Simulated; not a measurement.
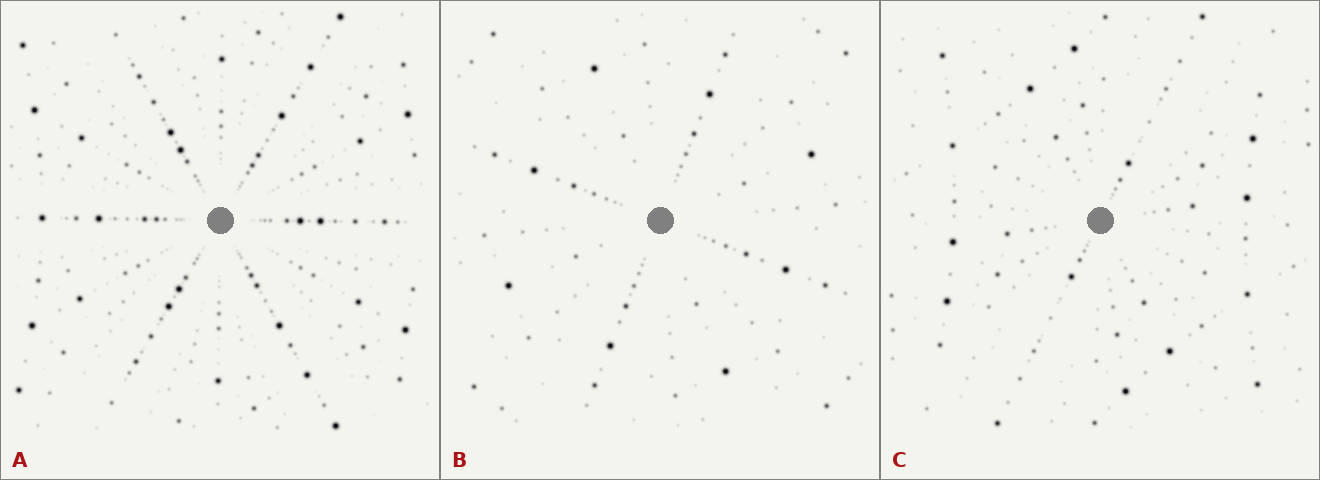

Simulated back-reflection Laue patterns (white X-rays, 0.45 to 2.2 Å, flat plate covering ±45° about the beam, kinematic intensities, seen from the source). Crystal: W, space group Fd-3m (No. 227), a = 5.76 Å. Structure: the end point of a relaxation with the program, DFT PBEsol, scalar-relativistic, plane waves, PAW; the starting structure was generated, so it need not be a known form of this composition.

Q: The directions [001], [110], [111] point towards the source, in some order. Which is which?

A: A: [111], symmetry 3m (a threefold axis with three mirror lines). B: [001], symmetry 4mm (a fourfold axis with mirror lines). C: [110], symmetry 2mm (a twofold axis with two mirror lines). The Laue class is m-3m.

Timing: the PBEsol cell relaxation behind this (2 atoms in its input) took 28 s (wall time) on one thread (processor not recorded). The program was a development build.
